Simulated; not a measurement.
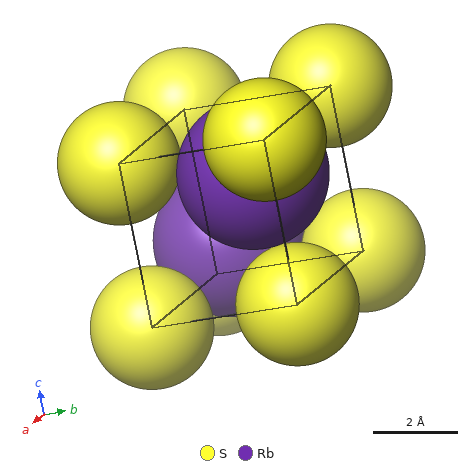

Structure drawing (space-filling), viewed slightly off an axis. The lines enclose the simulation cell; boundary atoms appear with their images.

The program read this input:
```yaml
crystal:
  lattice:
    - [0.0, 3.8844790349, 3.8844790349]
    - [3.8844790349, 0.0, 3.8844790349]
    - [3.8844790349, 3.8844790349, 0.0]
  atoms:
    - { symbol: S, position: [0.0, 0.0, 0.0] }
    - { symbol: Rb, position: [0.25, 0.25, 0.25] }
    - { symbol: Rb, position: [0.75, 0.75, 0.75] }
kpoints:
  mp_grid: { grid: [4, 4, 4] }
  band_path:
    path:
      - [0.0, 0.0, 0.0]
      - [0.5, 0.0, 0.5]
      - [0.625, 0.25, 0.625]
      - [0.375, 0.375, 0.75]
      - [0.5, 0.5, 0.5]
      - [0.5, 0.25, 0.75]
      - [0.0, 0.5, 0.5]
    npoints: 1
hamiltonian:
  xc: hse06
scf:
  occupations: { method: fixed }
  n_extra_bands: 8
magnetization:
  noncollinear: true
  spin_orbit: true
output:
  eigenvalues: true
```
Run as:
```sh
dft run input.yaml --threads 2 --pin off --max-ram 2211MiB --backend cpu --events-out ev --progress --plain --runs-dir out
```

Results below were computed with DFT, HSE06 with spin-orbit coupling, plane waves, PAW; the settings were plane-wave cutoff 420 eV, a 4×4×4 sampling of the Brillouin zone, no moments seeded, so the run stays non-magnetic, spinor wavefunctions.

> Is it conducting or gapped at this level?

A semiconductor at this level, with a gap of 2.91 eV, indirect; the smallest direct gap is 3.27 eV.

Provenance: a structure type filled with these elements by a generator (whether the compound takes this form wasn't checked). Earlier steps of the study may have refined or changed the cell and positions. An electronic-structure calculation with the program was run on it.

Cost: the run behind this (3 atoms in its input) took 3.3 min on 2 threads of Intel Xeon Platinum 8375C (Ice Lake). The host was shared, and the program was a development build.
